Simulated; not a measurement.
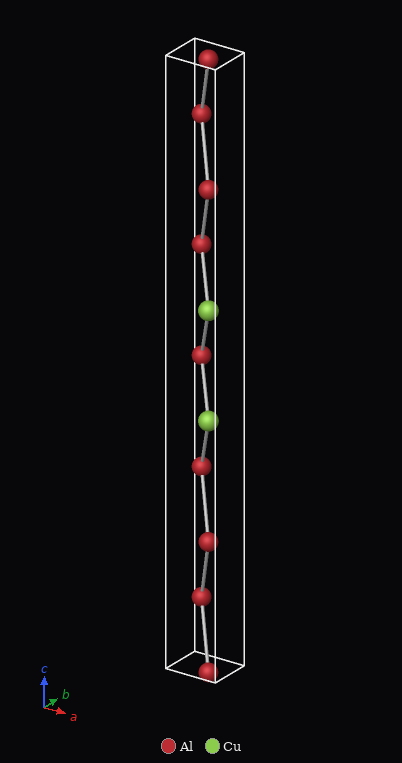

Ball-and-stick representation of a periodic structure, projected slightly off an axis. One conventional unit cell is framed, with atoms on its boundary repeated. Cell: a = 2.82 Å, b = 2.82 Å, c = 22.43 Å, α = 90.00°, β = 90.00°, γ = 120.00°.

The cell started as a structure type filled with these elements by a generator (whether the compound takes this form wasn't checked). Earlier steps of the study, as a rule a relaxation of our own, may have changed the cell and positions, so they can lie some per cent off the listed ones. A calculation with the program used it as input.

What is this?

Answer. Composition: Al₄Cu. It is primitive hexagonal, space group P-6m2 (No. 187). It has 10 atoms to the cell (8 Al, 2 Cu). With all contacts inside bonding distance counted, the coordination numbers are Al 12 and Cu 12.

Run with an electronic-structure code, DFT PBE, scalar-relativistic, plane waves, PAW and these settings: 420 eV cutoff, an 18×18×2 sampling of the Brillouin zone, Gaussian smearing of 0.1 eV, no spin polarisation.

Is the electronic structure metallic or gapped?

Answer. No gap: in this calculation bands cross the Fermi level.

How charged are the atoms, by the Bader scheme?

Answer. Al -0.02 to +0.83 e; Cu -0.78 e.

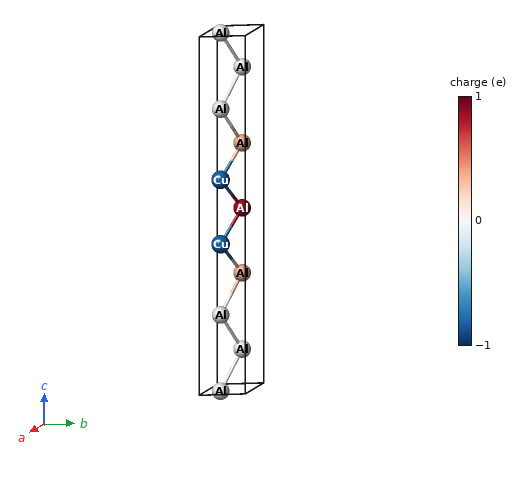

The atoms coloured by those charges. The run's cell of 10 atoms is drawn.

Does this geometry sit at a stationary point of the energy?

Answer. Yes. All forces vanish to within 0.01 eV/Å. The pressure is 0.0 GPa, close to zero.

The PBE single point behind this (10 atoms in its input) took 78 s on 4 threads of Arm Neoverse V1, with a peak memory of 1.1 GiB. Launch command: `dft run input.yaml --threads 4 --pin off --max-ram 8192MiB --backend cpu --events-out ev --progress --plain --runs-dir out`. The host was shared with other jobs. The program was a development build.
